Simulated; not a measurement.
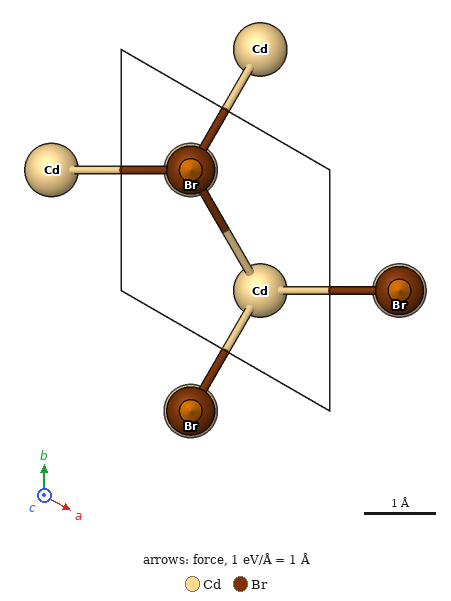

Starting geometry of crystalline CdBr₂ (built on the 2H (MoS2) bulk type) with the computed forces as orange arrows. The picture is a ball-and-stick view of the cell of the calculation, seen along the c axis.

Computed with an electronic-structure code, DFT, PBEsol, plane waves, PAW. Set-up: plane-wave cutoff 420 eV; k-point mesh 9 × 9 × 2; occupations fermi dirac; smearing width 0.03 eV; no spin polarisation; cell and atoms relaxed; force threshold 0.01 eV/Å; at most 120 steps.

Q: Is this structure relaxed? If not, where do the atoms go?

A: It isn't relaxed: the largest force vector, on Br atoms, is 1.65 eV/Å. Measured relative to the changing cell, the final displacements run against the starting forces (cosine between the two patterns −1.00). The largest moves relative to the cell, 0.11 Å, are those of Br atoms. Cd stays in place. Cell: a = b 3.432 → 3.825 Å (+11.5 %), c 12.642 → 13.830 Å (+9.4 %). Volume +35.9 %. Near-neighbour distances that change, for instance: Br–Cd 2.595 → 2.799 Å. Among the angles between lasting bonds that change: Br–Cd–Br 80.4° → 75.8°, Cd–Br–Cd 82.8° → 86.2°, Br–Cd–Br 82.8° → 86.2°. The space group stays P6_3/mmc (No. 194). The energy falls by 312 meV per atom in 8 accepted moves (10 points after the start). Largest force component: 1.7 eV/Å at the start, 0.0011 eV/Å at the end. Pressure: 19.90 GPa at the start and −0.01 GPa at the end. The SCF was repeated twice at an unchanged geometry on a basis and grid sized afresh for the cell, which shifted the energy by 2.9 meV per atom at most. Cost: 79 s on 2 threads of AMD EPYC 7571, with other jobs on the host, peak memory 0.57 GiB.
